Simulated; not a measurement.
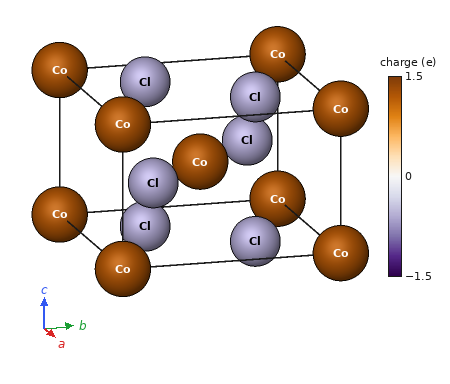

This spheres-only model is shown slightly off an axis. One simulation cell is framed, with atoms on its boundary repeated. The atoms of this CoCl₂ cell are coloured by their Bader charge.

Level of theory and settings: DFT, PAW plane waves, r2SCAN, E_cut = 500 eV, a 4×4×6 grid in reciprocal space, Fermi-Dirac smearing of 0.045 eV, collinear spins. The state is antiferromagnetic.

Q: Give the charges by element.

A: Most positive: Co; most negative: Cl. Charges: about Co +1.3 e; Cl -0.6 e.

Shown is a generated cell, made by putting these elements into a known structure type (the compound may or may not exist in this form), as it stood before any relaxation. It went into a calculation with the program.

At this level of theory the cell isn't at rest (stretched, at -5 GPa), so its distances can differ from those at equilibrium, the more so the softer the solid, and its magnetic state may change on relaxation.

The run behind this (6 atoms in its input) took 3.3 min of wall time on one thread (processor not recorded). The program was a development build.
